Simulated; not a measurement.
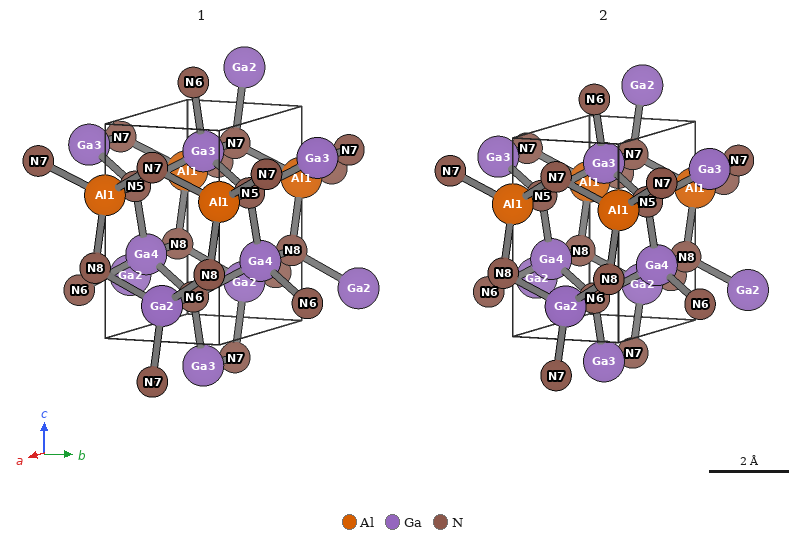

Two geometries of solid AlGa3N4 (a generated structure, set up in Pm), drawn at one scale. One is the start of a relaxation, the other its converged end. Style: ball-and-stick. Shown: the cell of the calculation, slightly off an axis.

Computed with DFT, PBE, plane waves, PAW. Settings: plane-wave cutoff 420 eV; k-point mesh 6 × 8 × 4; occupations fermi dirac; smearing width 0.02 eV; no spin polarisation; cell and atoms relaxed; force threshold 0.005 eV/Å.

### Which one is relaxed?

Structure 1 is the relaxed one. N7 moves most relative to the cell: 0.056 Å roughly along [−1 0 −1]. Largest moves by element: N 0.056 Å, Ga 0.012 Å, Al 0.011 Å. The volume changes by +25.2 %, with a 4.833 → 5.193 Å (+7.5 %), b 2.959 → 3.195 Å (+8.0 %), c 5.126 → 5.532 Å (+7.9 %). Near-neighbour distances that change, for instance: Ga3–N7 1.812 → 1.985 Å, Ga2–N7 1.812 → 1.982 Å, Ga2–N6 1.812 → 1.972 Å, Ga3–N5 1.812 → 1.964 Å. Bond angles that change, for instance: Al1–N7–Al1 109.5° → 112.7°, N7–Al1–N7 109.5° → 112.7°, Ga2–N7–Ga3 109.5° → 107.0°. The space group stays Pm (No. 6). The energy falls by 3.189 eV per cell of the calculation in 7 accepted moves (9 points after the start). The largest force component goes from 1.5 to 0.0012 eV/Å. The pressure goes from 65.12 to 0.01 GPa. At 2 points the geometry stayed and the basis and grid were re-selected for the new cell (energy shift of 0.157 eV per cell of the calculation at most each time). Cost: 78 s on 2 threads of AMD EPYC 7R13 Processor (Zen 3), with other jobs on the host, peak memory 0.64 GiB.
